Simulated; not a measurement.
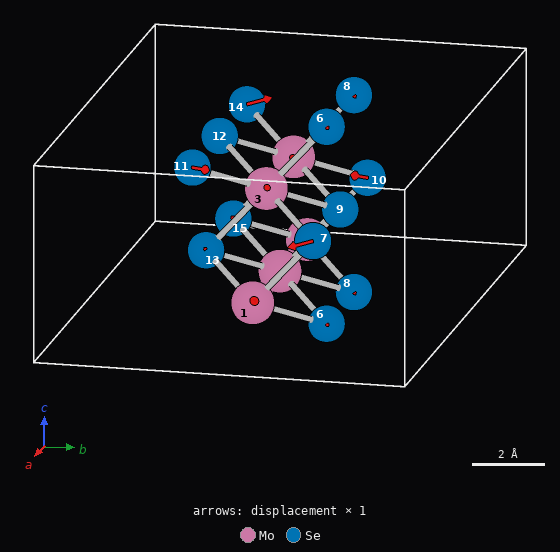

This is a relaxation of a wire of composition MoSe₂. The starting structure is drawn; red arrows show the displacements (the part carried along by the change of the cell is left out), at their true length.

The picture is a ball-and-stick view of the cell of the calculation, with the vacuum cut short (origin shifted), seen slightly off an axis.

Case: armchair ribbon, 5 formula units a period.

All numbers below come from an electronic-structure code, DFT PBE, scalar-relativistic, plane waves, PAW. Set-up: plane-wave cutoff 420 eV; k-point mesh 1 × 1 × 10; occupations gaussian; smearing width 0.05 eV; no spin polarisation; cell relaxed at fixed a, b, alpha, beta, gamma; force threshold 0.02 eV/Å; at most 45 steps.

Which element moves most?

Answer. Selenium: up to 0.83 Å, against 0.43 Å for molybdenum.

What did the optimiser do to the structure, and how much energy did it gain?

Answer. The energy falls by 4.330 eV per cell of the calculation in 8 accepted moves (9 points after the start). The largest force component goes from 4.3 to 0.0099 eV/Å. The SCF was repeated once at an unchanged geometry on a basis and grid sized afresh for the cell, which shifted the energy by 0.5 meV per cell of the calculation at most. The largest moves, 0.83 Å, are those of Se atoms. Largest moves by element: Se 0.83 Å, Mo 0.43 Å. Along the periodic axis the drawn cell goes c 5.689 → 5.768 Å (+1.4 %). Among the contacts that change: Se–Se 3.929 → 3.039 Å, Se–Se 3.285 → 3.875 Å, Mo–Mo 3.285 → 2.836 Å, Se–Se 3.285 → 3.689 Å. Among the angles between lasting bonds that change: Se–Mo–Se 180.0° → 131.3°, Se–Mo–Se 100.2° → 64.8°, Se–Mo–Se 180.0° → 155.1°.

Limits of the set-up: the k-point mesh is coarse for a cell with partly filled bands.

Timing: the PBE cell relaxation behind this (15 atoms in its input) took 1.9 min of wall time on 4 threads of Intel Xeon 6975P-C (Granite Rapids), with a peak memory of 3.5 GiB. Launch command: `dft run input.yaml --threads 4 --pin off --max-ram 11264MiB --backend cpu --events-out ev --progress --plain --runs-dir out`. The host was shared, and the program was a development build.
